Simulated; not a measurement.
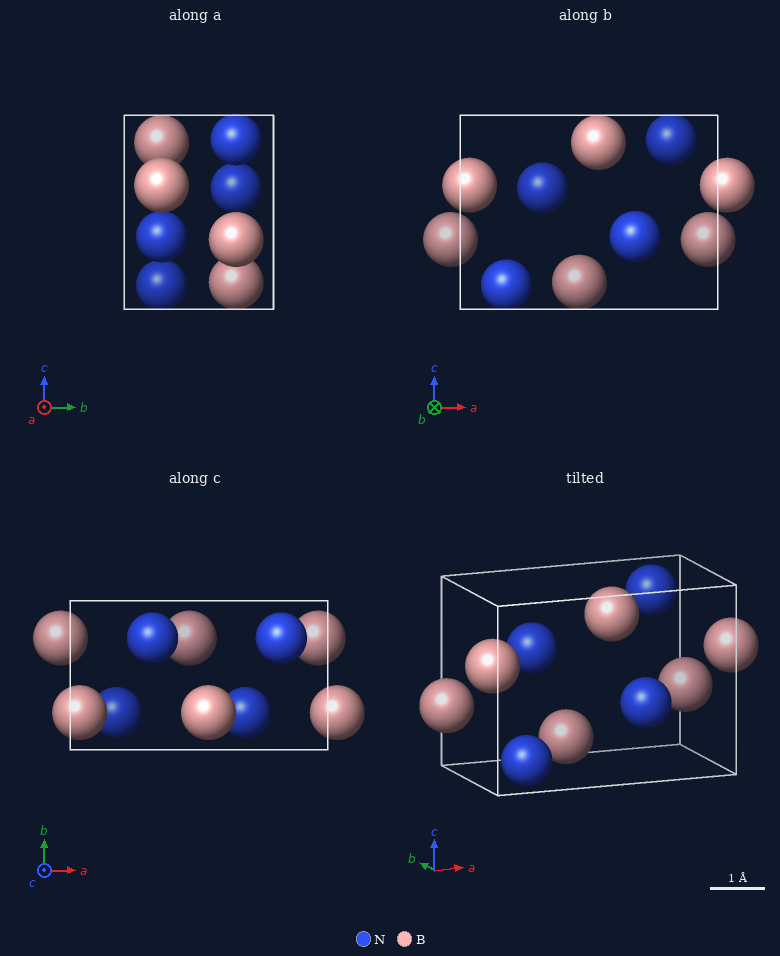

We look at a spheres-only model of the crystal along the a axis, along the b axis, along the c axis and slightly off an axis. The wireframe shows the conventional unit cell.

Lattice parameters: a = 4.7958 Å, b = 2.7780 Å, c = 3.6113 Å, α = 90.000°, β = 90.000°, γ = 90.000°.

### Transcribe the picture into a CIF with its space group and independent sites, with free fractional coordinates to two decimals.

```cif
data_structure
_symmetry_space_group_name_H-M 'P n m a'
_symmetry_Int_Tables_number 62
_cell_length_a 4.7958
_cell_length_b 2.7780
_cell_length_c 3.6113
_cell_angle_alpha 90.000
_cell_angle_beta 90.000
_cell_angle_gamma 90.000
_cell_volume 48.11
loop_
_atom_site_label
_atom_site_type_symbol
_atom_site_symmetry_multiplicity
_atom_site_Wyckoff_symbol
_atom_site_fract_x
_atom_site_fract_y
_atom_site_fract_z
_atom_site_occupancy
N1 N 4 c 0.18 0.25 0.1250 1
B1 B 4 c 0.04 0.25 0.64 1
```

The geometry is that of a generated cell, made by putting these elements into a known structure type (the compound may or may not exist in this form), without relaxation. The program was used for an electronic-structure calculation on it.

At this level of theory the cell isn't at rest (compressed, at 6 GPa and force components up to 3.5 eV/Å), so its distances can differ from those at equilibrium, the more so the softer the solid.

Run time: the run behind this (8 atoms in its input) needed 81 s of wall time on one thread (processor not recorded). The program was a development build.
